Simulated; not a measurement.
```yaml
crystal:
  lattice:
    - [-5.50009, 5.50009, 0.00419]
    - [0.00396, 5.49985, -5.49930]
    - [-5.49983, -0.00394, -5.49929]
  atoms:
    - { symbol: Si, position: [0.62588, 0.62652, 0.12136] }
    - { symbol: Si, position: [0.12590, 0.12043, 0.62749] }
    - { symbol: Si, position: [0.99950, 0.50001, 0.00112] }
    - { symbol: Si, position: [0.49951, 0.99999, 0.50102] }
    - { symbol: Ge, position: [0.00011, 0.50011, 0.50118] }
    - { symbol: Si, position: [0.49972, 0.99990, 0.00086] }
    - { symbol: Si, position: [0.99946, 0.00009, 0.50105] }
    - { symbol: Si, position: [0.49948, 0.49999, 0.00107] }
    - { symbol: Si, position: [0.62206, 0.62802, 0.62911] }
    - { symbol: Si, position: [0.12471, 0.12470, 0.12574] }
    - { symbol: Si, position: [0.62585, 0.12042, 0.62748] }
    - { symbol: Si, position: [0.12587, 0.62649, 0.12150] }
    - { symbol: Si, position: [0.12207, 0.62812, 0.62915] }
    - { symbol: Si, position: [0.62474, 0.12468, 0.12571] }
    - { symbol: Ge, position: [0.50011, 0.50010, 0.50104] }
    - { symbol: Si, position: [0.99976, 0.99987, 0.00088] }
```

Space group Cm; a generated structure, not necessarily the stable one.

Computed with DFT PBE, scalar-relativistic, plane waves, PAW.

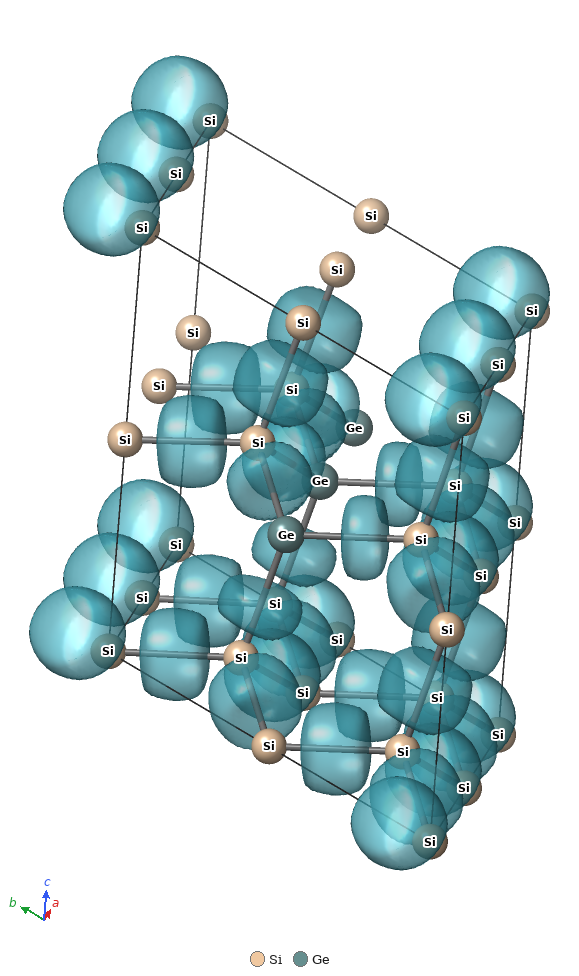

Si7Ge. Isosurface of the electron localisation function at 0.7 (cyan), seen at an oblique angle. Only the valence region is drawn (cores and ρ < 0.01 e/Å³ removed). Sticks mark near contacts.

Core electrons are frozen (PAW), and the valence fields are smoothed inside the atomic spheres.

**What do the ELF domains correspond to?**

The ELF exceeds this value in eight regions between bonded Ge–Si atoms (shared pairs) and 24 regions between bonded Si–Si atoms (shared pairs), counted in one cell of 16 atoms. Regions shared between cells count once. Along the contacts the grid gives the following. Si–Si (2.36 Å): the ELF peaks at about 0.95 between the atoms: localised, covalent bonding. Si–Ge (2.40 Å): the ELF peaks at about 0.90 between the atoms: a shared electron pair.

Time and hardware: the PBE single point behind this (16 atoms in its input) took 58 s of wall time on 4 threads of Arm Neoverse V1, with a peak memory of 1.1 GiB. Command: `dft run input.yaml --threads 4 --pin off --max-ram 9216MiB --backend cpu --events-out ev --progress --plain --runs-dir out`. The host was shared with other jobs. The program was a development build.
